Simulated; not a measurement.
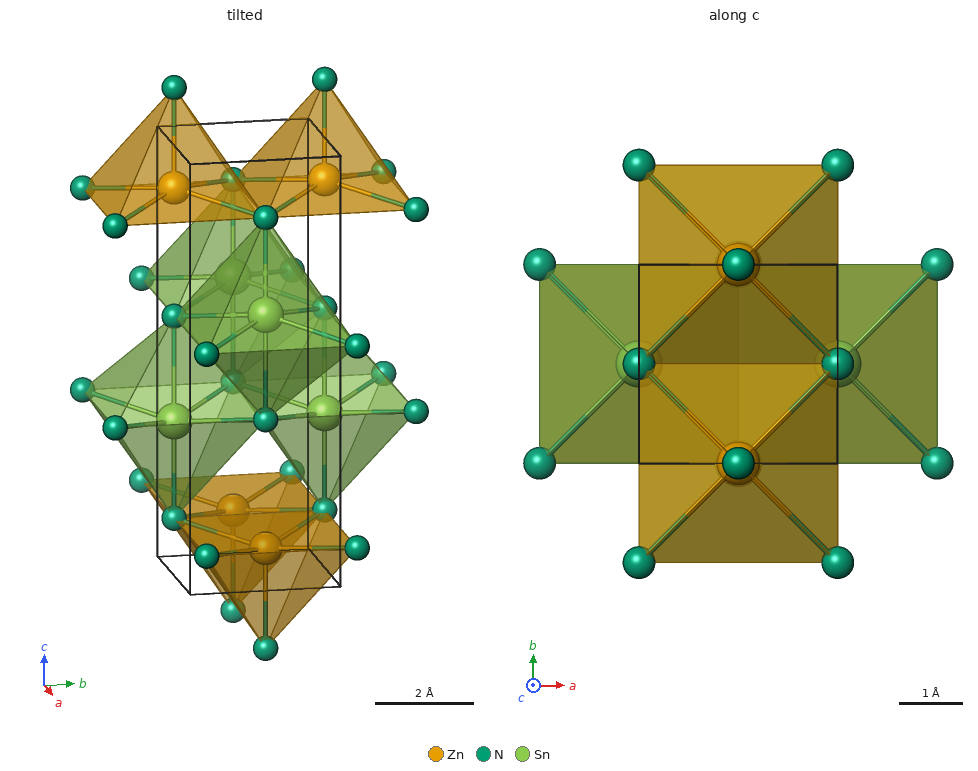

The figure gives a polyhedral picture of the atoms, viewed slightly off an axis and along the c axis. The wireframe shows the conventional unit cell. Some neighbours outside the box are added.

ZnSnN₂, space group P4/nmm (No. 129), a = 3.155 Å, b = 3.155 Å, c = 9.115 Å, α = 90.00°, β = 90.00°, γ = 90.00°. The structure was taken from a structure type filled with these elements by a generator (whether the compound takes this form wasn't checked). Earlier steps of the study may have refined or changed the cell and positions. It was run through an electronic-structure code as a DFT input.

This one geometry was computed with an electronic-structure code (DFT, plane waves, PAW) at three levels of theory: r2SCAN, PBE with spin-orbit coupling and PBE. It was relaxed beforehand with r2SCAN.

### Which level gives the highest pressure at this volume, and what does that say about its equilibrium volume?

Highest: PBE with spin-orbit coupling (6.3 GPa) and PBE (6.4 GPa), which points to the largest equilibrium volume. Lowest, with the smallest volume: r2SCAN (0.0 GPa). Levels within 0.5 GPa of each other can't be told apart.

### How does the band gap change with the level of theory?

All levels give a metal.

### Collect the results in a table.

| level | cutoff (eV) | k-mesh of the run's cell | gap (eV) | pressure (GPa) |
| --- | --- | --- | --- | --- |
| r2SCAN | 500 | 8×8×4 | metal | 0.0 |
| PBE with spin-orbit coupling | 420 | 8×8×4 | metal | 6.3 |
| PBE | 420 | 8×8×4 | metal | 6.4 |

Gaps are taken on the k-mesh, the band path or extra points of each run.

Run times: 3 timed runs behind this (inputs of 8 atoms) took 5.5 to 11 s of wall time each, on 2 threads of AMD EPYC 7R13 (Zen 3), plus one NVIDIA H100 GPU for one of the runs. Of these: PBE band structure, 8 s on 2 threads; r2SCAN single point, 11 s on 2 threads. Launch command of the longest: `dft run input.yaml --threads 2 --pin off --max-ram 20275MiB --backend cpu --events-out ev --progress --plain --runs-dir out`. This isn't a like-for-like benchmark. The hosts were shared with other jobs. The program was a development build.
